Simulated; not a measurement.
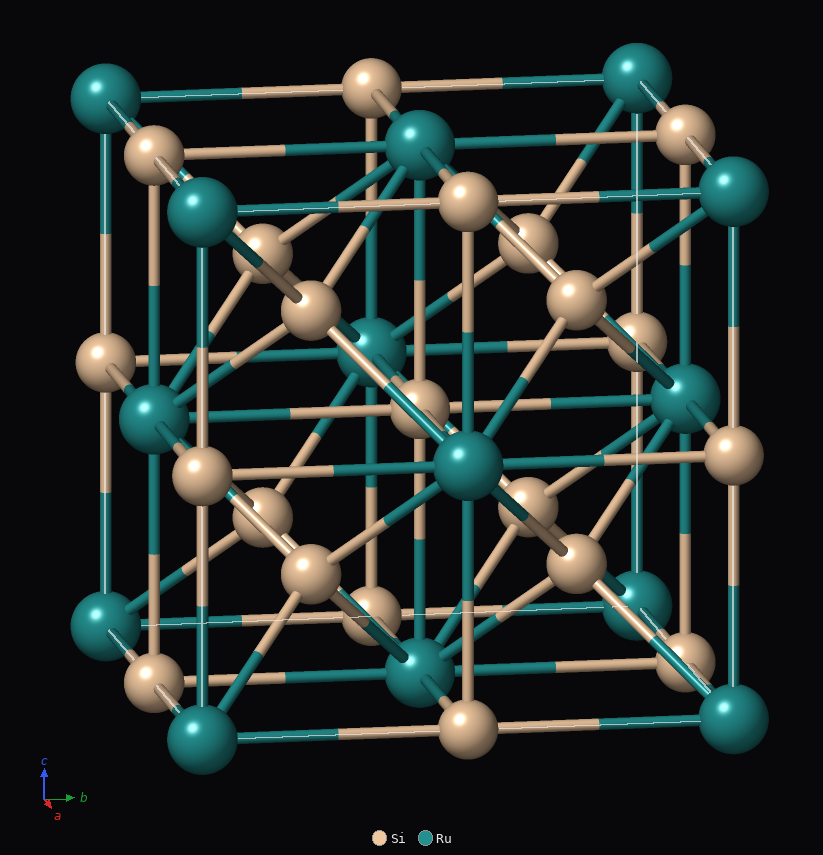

Crystal structure, ball-and-stick style, seen slightly off an axis. The conventional unit cell is outlined; an atom on or near a face, edge or corner is repeated at each equivalent position. Cell: a = 6.02 Å, b = 6.02 Å, c = 6.02 Å, α = 90.00°, β = 90.00°, γ = 90.00°.

Source of the structure: a structure type filled with these elements by a generator (whether the compound takes this form wasn't checked). Earlier steps of the study may have refined or changed the cell and positions. A calculation with the program used it as input.

### Describe the arrangement of the atoms.

Chemical formula Si₃Ru. The space group is Fm-3m (No. 225); the lattice is face-centred cubic. Structure type: D0₃ (BiF₃ or Fe₃Al type). Content of the cell: 12 Si, 4 Ru (Z = 4). The Ru atoms are each bonded to 14 Si at about 2.6 to 3.0 Å. The bonds build a three-dimensional framework.

The numbers come from DFT PBE, scalar-relativistic, plane waves, PAW, using a cutoff energy of 420 eV, k-points about 0.13 Å⁻¹ apart, Gaussian smearing of 0.1 eV, no spin polarisation.

### Metal or not?

No gap: in this calculation bands cross the Fermi level.

### What net charge does each kind of atom have (Bader)?

Si +0.10 to +0.25 e; Ru -0.60 e.

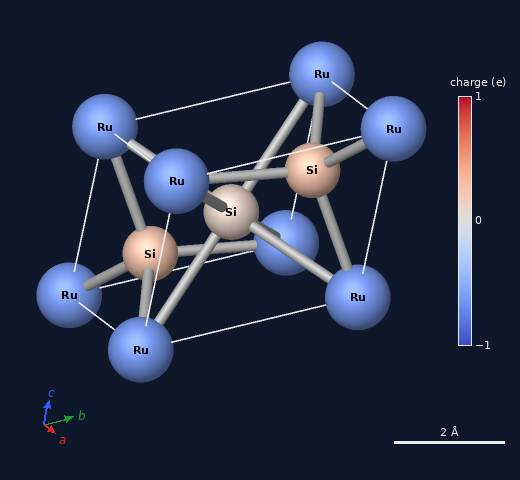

The atoms coloured by those charges. The run's cell of 4 atoms is drawn, so axes and origin can differ from the first picture.

### Do the forces and the stress vanish for this geometry?

Yes. All forces vanish to within 0.01 eV/Å. The pressure is 0.0 GPa, close to zero.

Run time: the PBE single point behind this (4 atoms in its input) needed 84 s of wall time on one thread of Intel Xeon Platinum 8259CL (Skylake/Cascade Lake), with a peak memory of 0.47 GiB. Command: `dft run input.yaml --threads 1 --pin off --max-ram 2560MiB --backend cpu --events-out ev --progress --plain --runs-dir out`. The host was shared with other jobs. The program was a development build.
